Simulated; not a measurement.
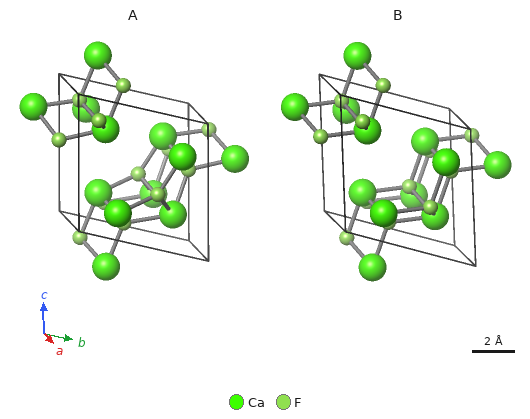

Two geometries of a crystal of CaF (a generated structure, set up in P1) (coarse preliminary run), drawn at one scale. One is the start of a relaxation, the other its converged end. The picture is a ball-and-stick view of the cell of the calculation, seen slightly off an axis.

Method: DFT PBE, scalar-relativistic, plane waves, PAW. Settings: plane-wave cutoff 420 eV; k-point mesh 4 × 4 × 4; occupations gaussian; smearing width 0.1 eV; no spin polarisation; cell and atoms relaxed; force threshold 0.04 eV/Å; at most 70 steps.

### Which geometry has the lower energy?

Structure B is the relaxed one. Over 5 accepted moves (7 points after the start) the energy falls by 0.531 eV per cell of the calculation. The largest force component goes from 0.4 to 0.0013 eV/Å. Pressure: 1.71 GPa at the start and 0.04 GPa at the end. At 2 points the geometry stayed and the basis and grid were re-selected for the new cell (energy shift of 19.8 meV per cell of the calculation at most each time). The atom that moves furthest relative to the cell is an F atom (0.59 Å along [2 1 −1]). By element the largest moves are F 0.59 Å, Ca 0.27 Å. The volume changes by +3.3 %, with a 3.805 → 3.961 Å (+4.1 %), b 6.817 → 6.908 Å (+1.3 %), c 6.905 → 6.913 Å (+0.1 %), α 106.8° → 110.7°, β 90.8° → 90.0°, γ 90.8° → 90.0°. Among the contacts that change: Ca–F 3.039 → 2.359 Å, Ca–F 2.221 → 2.353 Å, Ca–F 2.456 → 2.352 Å, Ca–F 2.258 → 2.352 Å. Bond angles that change, for instance: Ca–F–Ca 138.5° → 113.2°, F–Ca–F 130.3° → 113.2°, F–Ca–F 88.4° → 72.6°. The space group (tolerance 0.01 Å) goes from P1 (No. 1) to Pmmn (No. 59).

Limits of the set-up: the k-point mesh may be coarse for a cell with partly filled bands.

Cost: the PBE cell relaxation behind this (8 atoms in its input) took 1.8 min on one thread of AMD EPYC 9R14 (Zen 4), with a peak memory of 0.54 GiB. Command: `dft run input.yaml --threads 1 --pin off --max-ram 2560MiB --backend cpu --events-out ev --progress --plain --runs-dir out`. The host was shared with other jobs. The program was a development build.
